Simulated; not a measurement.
AlN

Input file:

```
crystal:
  lattice:
    - [0.0, 2.0188684454, 2.0188684454]
    - [2.0188684454, 0.0, 2.0188684454]
    - [2.0188684454, 2.0188684454, 0.0]
  atoms:
    - { symbol: Al, position: [0.0, 0.0, 0.0] }
    - { symbol: "N", position: [0.5, 0.5, 0.5] }
kpoints:
  mp_grid: { grid: [6, 6, 6] }
hamiltonian:
  xc: hse06
scf:
  occupations: { method: fixed }
  n_extra_bands: 4
output:
  forces: true
  stress: true
  eigenvalues: true
  write_density: true
  write_potential: true
  elf: true
  volumetric_format: npy
```

Command:

```sh
dft run input.yaml --threads 4 --pin off --max-ram 3686MiB --backend cpu --events-out ev --progress --plain --runs-dir out
```

Below, planes, directions and counts refer to the conventional cell (a = 4.04 Å, b = 4.04 Å, c = 4.04 Å, α = 90.00°, β = 90.00°, γ = 90.00°).

Space group Fm-3m; started from the rocksalt prototype, which need not be the ambient phase.

The calculation used DFT, HSE06, plane waves, PAW.

Question: What will maps of the valence pseudo-density and electron localisation function show?

Answer: Al–N (2.02 Å): ρ is about 0.53 e/Å³ halfway; the ELF peaks at about 0.85 in the valence shell of N, 0.8 Å from its nucleus, and is about 0.80 at the midpoint.

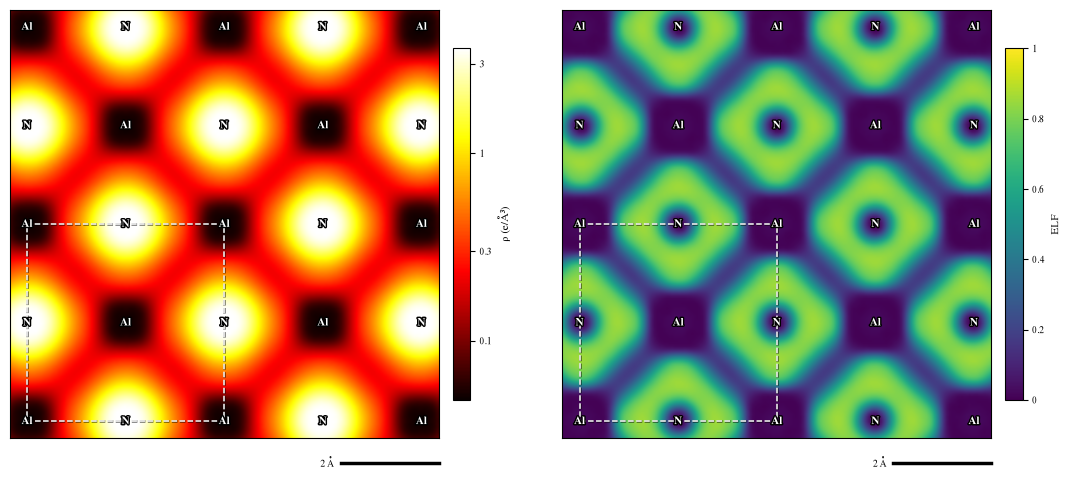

Computed valence pseudo-density and electron localisation function on the (001) plane of the conventional cell, in this order. 

In a PAW calculation such maps are meaningful between the atoms, not at the nuclei.

Timing: the HSE06 single point behind this (2 atoms in its input) took 2 s of wall time on 4 threads (processor not recorded). The program was a development build.
